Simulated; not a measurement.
**Two runs on ZrSi$_{2}$**

System: ZrSi$_{2}$ (Fd-3m, 6 atoms in the cell).
Method of the first run: DFT with PBE, PAW plane waves, no spin polarisation.

The structure is a generated one, with these elements put on the sites of a known structure type; it need not be a known phase. Text and figures count atoms from 1; the logs count them from 0 in places.

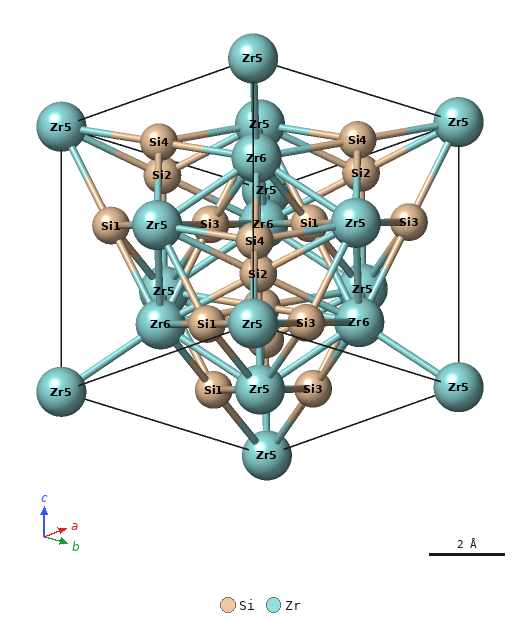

The structure (ball-and-stick view of the cell 4 times as large as that of the calculation, set on its symmetry axes, seen at an oblique angle; atoms are numbered from 1 in the order of the input).

## Input, the first run
```yaml
crystal:
  lattice:
    - [0.0, 3.793993, 3.793993]
    - [3.793993, 0.0, 3.793993]
    - [3.793993, 3.793993, 0.0]
  atoms:
    - { symbol: Si, position: [0.625, 0.625, 0.625] }
    - { symbol: Si, position: [0.125, 0.625, 0.625] }
    - { symbol: Si, position: [0.625, 0.625, 0.125] }
    - { symbol: Si, position: [0.625, 0.125, 0.625] }
    - { symbol: Zr, position: [0.0, 0.0, 0.0] }
    - { symbol: Zr, position: [0.25, 0.25, 0.25] }
  symmetry: { tolerance: 0.0003 }
kpoints:
  mp_grid: { grid: [4, 4, 4], shift: [0, 0, 0] }
magnetization:
  spin_polarized: false
scf:
  occupations: { method: fermi_dirac }
hamiltonian:
  pseudopotentials: { kind: paw }
  xc: pbe
basis:
  ecutwfc: 420
output:
  forces: true
  stress: true
  eigenvalues: true
  write_density: true
  write_potential: true
  elf: true
  volumetric_format: npy
```

Command:
```bash
dft run input.yaml --threads 1 --pin off --max-ram 2560MiB --backend cpu --events-out ev --progress --plain --runs-dir out
```

Hardware: 1 thread of an x86-64 CPU, shared host.

## Output, shortened to warnings, some set-up lines, iterations and results (the first run)
```
Basis set: ecut = 420 eV, 2109 PW (Γ), exchange–correlation on 72×72×72 points (8 copies of the dense FFT grid, shifted against one another)
Symmetry: 48 space group operations
k-points: 8 of 64
Initial density: superposition of atomic densities (neutral atoms: chi_scale 0, normalization atom), corrected by the library's trained network
[...]
SCF iter   1: F=—  HF=-10911.627696 eV  |F-HF|=—  |Δ(HF+E_count)|=         —  Δρ=2.74e-3  dr2=5.02e-3  ethr=1.77e-3  ⟨swp⟩=5.8  Hψ=955  notcnv=0
SCF iter   2: F=—  HF=-10911.627992 eV  |F-HF|=—  |Δ(HF+E_count)|=   2.96e-4  Δρ=1.65e-3  dr2=1.97e-3  ethr=1.25e-5  ⟨swp⟩=1.9  Hψ=346  notcnv=0
SCF iter   3: F=—  HF=-10911.628373 eV  |F-HF|=—  |Δ(HF+E_count)|=   3.81e-4  Δρ=2.06e-4  dr2=6.56e-5  ethr=4.93e-6  ⟨swp⟩=2.1  Hψ=314  notcnv=0
SCF iter   4: F=—  HF=-10911.628418 eV  |F-HF|=—  |Δ(HF+E_count)|=   4.47e-5  Δρ=8.08e-5  dr2=3.49e-6  ethr=1.64e-7  ⟨swp⟩=2.2  Hψ=333  notcnv=0
SCF iter   5: F=—  HF=-10911.628420 eV  |F-HF|=—  |Δ(HF+E_count)|=   2.04e-6  Δρ=1.08e-5  dr2=1.34e-7  ethr=8.72e-9  ⟨swp⟩=2.2  Hψ=378  notcnv=0
SCF iter   6: F=-10911.628420 eV  HF=-10911.628420 eV  |F-HF|=9.99e-9  |Δ(HF+E_count)|=   9.86e-9  Δρ=3.23e-6  dr2=1.67e-8  ethr=2.50e-10  ⟨swp⟩=8.5  Hψ=1260  notcnv=0
SCF 1 converged in 6 iterations: F = -10911.628420 eV  dr2 = 1.67e-8
SCF converged after 6 iterations
Free energy (F): -10911.628420 eV
Harris-Foulkes:  -10911.628420 eV  (|F-HF|=9.99e-9)
Internal energy: -10911.505032 eV  (E = F + TS)
E sigma→0 (E₀):  -10911.566726 eV
Entropy (-TS):   -0.123387 eV (-20.565 meV/atom)
Fermi energy:    11.743051 eV
--- Per-component energies (eV) ---
  E_band       = -163.953650
  E_kinetic    = 820.461907
  E_local      = -1545.944505  (includes V_loc(G=0)·N_el)
  E_nonlocal   = 258.578444
  E_hartree    = 519.647704
  E_xc         = -543.085480
  E_vxc        = -567.779863  (∫ρ·V_xc dr)
  E_paw        = -7956.929279  (= ΣΔE_a)
  E_vpaw       = -168.568078  (= ΣTr[D̂ρ^β])
  E_aug_tail   = 0.000074  (compensation charges beyond the density's cutoff)
  E_ewald      = -2464.233897
  E_smearing   = -0.123387  (= −TS)
  E_closure    = 0.000000  (closes the sum)
  Σ components = -10911.628420   (vs F -10911.628420, Δ=0.00e0)
--- Forces (eV/Å), atoms counted from 1 ---
  atom   1  Si     0.00000000    -0.00000000     0.00000000
  atom   2  Si     0.00000000    -0.00000000    -0.00000000
  atom   3  Si     0.00000000    -0.00000000    -0.00000000
  atom   4  Si     0.00000000     0.00000000     0.00000000
  atom   5  Zr    -0.00000000     0.00000000    -0.00000000
  atom   6  Zr    -0.00000000    -0.00000000    -0.00000000
  max |Σ_I F_I| component: 3.01e-17 eV/Å
--- Stress (GPa, compression-positive) ---
      -13.727891      -0.000000       0.000000
        0.000000     -13.727891       0.000000
       -0.000000       0.000000     -13.727891
  P = ⅓ Tr σ = -13.7279 GPa (-137.279 kbar)
```

For the second run the input was changed thus:
```diff
-  occupations: { method: fermi_dirac }
+  occupations: { method: methfessel_paxton, width: 0.2 }
+  hubbard: { sites: [{ species: Zr, l: d, u_eff: 6.0 }], double_counting: amf }
```

Predict how the results change.

The total energies belong to different models, so their difference says nothing on which is more stable or more accurate. The pressure goes from −13.73 to −12.79 GPa. The SCF takes 8 iterations against 6. The two runs start from different initial densities, which also moves the count.

## Output, shortened to warnings, some set-up lines, iterations and results (the second run)
```
Basis set: ecut = 420 eV, 2109 PW (Γ), exchange–correlation on 72×72×72 points (8 copies of the dense FFT grid, shifted against one another)
Symmetry: 48 space group operations
k-points: 8 of 64
Initial density: superposition of atomic densities (chi_scale 0.1, normalization cell, long waves kept (reshape's long-wave potential 0.00 eV rms))
[...]
SCF iter   1: F=—  HF=-10912.037010 eV  |F-HF|=—  |Δ(HF+E_count)|=         —  Δρ=3.06e-2  dr2=2.28e0  ethr=3.10e-3  ⟨swp⟩=5.8  Hψ=958  notcnv=0
SCF iter   2: F=—  HF=-10912.466058 eV  |F-HF|=—  |Δ(HF+E_count)|=   4.29e-1  S|Δr|=    0.00e0  Δρ=3.13e-2  dr2=3.91e0  ethr=3.10e-3  ⟨swp⟩=3.2  Hψ=448  notcnv=0  defer=2
SCF iter   3: F=—  HF=-10911.866465 eV  |F-HF|=—  |Δ(HF+E_count)|=   6.00e-1  S|Δr|=    0.00e0  Δρ=1.44e-2  dr2=4.63e-1  ethr=3.10e-3  ⟨swp⟩=3.0  Hψ=399  notcnv=0
SCF iter   4: F=—  HF=-10911.936365 eV  |F-HF|=—  |Δ(HF+E_count)|=   6.99e-2  S|Δr|=    0.00e0  Δρ=5.52e-3  dr2=5.51e-2  ethr=1.16e-3  ⟨swp⟩=1.5  Hψ=276  notcnv=0  defer=1
SCF iter   5: F=—  HF=-10911.991045 eV  |F-HF|=—  |Δ(HF+E_count)|=   5.47e-2  S|Δr|=    0.00e0  Δρ=1.45e-3  dr2=2.03e-3  ethr=1.38e-4  ⟨swp⟩=2.1  Hψ=307  notcnv=0  defer=1
SCF iter   6: F=—  HF=-10911.996010 eV  |F-HF|=—  |Δ(HF+E_count)|=   4.96e-3  S|Δr|=    0.00e0  Δρ=1.40e-4  dr2=1.99e-5  ethr=5.08e-6  ⟨swp⟩=2.0  Hψ=365  notcnv=0  defer=1
SCF iter   7: F=—  HF=-10911.996057 eV  |F-HF|=—  |Δ(HF+E_count)|=   4.71e-5  S|Δr|=    0.00e0  Δρ=2.99e-5  dr2=1.59e-6  ethr=4.96e-8  ⟨swp⟩=2.0  Hψ=386  notcnv=0  defer=1
SCF iter   8: F=-10911.996057 eV  HF=-10911.996057 eV  |F-HF|=1.16e-9  |Δ(HF+E_count)|=   3.10e-7  S|Δr|=    0.00e0  Δρ=2.86e-6  dr2=5.08e-9  ethr=2.50e-10  ⟨swp⟩=10.0  …
SCF 1 converged in 8 iterations: F = -10911.996057 eV  dr2 = 5.08e-9
SCF converged after 8 iterations
Stability not checked: this state was not tested for a lower state beside it, because cold or Methfessel-Paxton smearing, or corrected tetrahedra, fill the levels in a way that the test cannot read (fill_not_monotonic; see scf.lower_state_search)
Free energy (F): -10911.996057 eV
Harris-Foulkes:  -10911.996057 eV  (|F-HF|=1.16e-9)
Internal energy: -10911.999388 eV  (E = F + TS)
E sigma→0 (E₀):  -10911.996890 eV
Entropy (-TS):   0.003331 eV (0.555 meV/atom)
Fermi energy:    11.551514 eV
--- Per-component energies (eV) ---
  E_band       = -162.972449
  E_kinetic    = 821.392144
  E_local      = -1549.227152  (includes V_loc(G=0)·N_el)
  E_nonlocal   = 259.274275
  E_hartree    = 521.944808
  E_xc         = -543.288745
  E_vxc        = -568.017774  (∫ρ·V_xc dr)
  E_hubbard    = -0.768470  (on-site DFT+U / exact-exchange correction)
  E_vhub       = -1.536903  (the Hubbard potential's part of the band-sum identity)
  E_paw        = -7957.092425  (= ΣΔE_a)
  E_vpaw       = -168.747154  (= ΣTr[D̂ρ^β])
  E_aug_tail   = 0.000074  (compensation charges beyond the density's cutoff)
  E_ewald      = -2464.233897
  E_smearing   = 0.003331  (= −TS)
  E_closure    = 0.000000  (closes the sum)
  Σ components = -10911.996057   (vs F -10911.996057, Δ=0.00e0)
DFT+U double counting: amf (around mean field; hamiltonian.hubbard.double_counting)
--- Forces (eV/Å), atoms counted from 1 ---
  atom   1  Si    -0.00000000     0.00000000     0.00000000
  atom   2  Si    -0.00000000    -0.00000000    -0.00000000
  atom   3  Si    -0.00000000     0.00000000    -0.00000000
  atom   4  Si    -0.00000000     0.00000000     0.00000000
  atom   5  Zr     0.00000000    -0.00000000    -0.00000000
  atom   6  Zr     0.00000000     0.00000000     0.00000000
  max |Σ_I F_I| component: 2.31e-17 eV/Å
--- Stress (GPa, compression-positive) ---
      -12.793797      -0.000000       0.000000
        0.000000     -12.793797      -0.000000
        0.000000      -0.000000     -12.793797
  P = ⅓ Tr σ = -12.7938 GPa (-127.938 kbar)
Occupation matrices written to [file]
```

## The two runs side by side

```csv
quantity,the first run,the second run
outcome,converged,converged
free energy per atom (eV),−1818.6047,−1818.6660
"energy per atom, smearing taken to zero (eV)",−1818.5945,−1818.6661
pressure (GPa),−13.73,−12.79
largest force (eV/Å),0.000,0.000
SCF iterations,6,8
irreducible k-points,8,8
plane waves at Γ,2109,2109
wall time (shared host),1.4 s,2.5 s
```

For the first run: The cell is under a tension of 13.7 GPa at this level, so it is not at its equilibrium volume. For the second run: These settings are looser than, or depart from, a standard set-up, so the numbers are not reference values for this system.
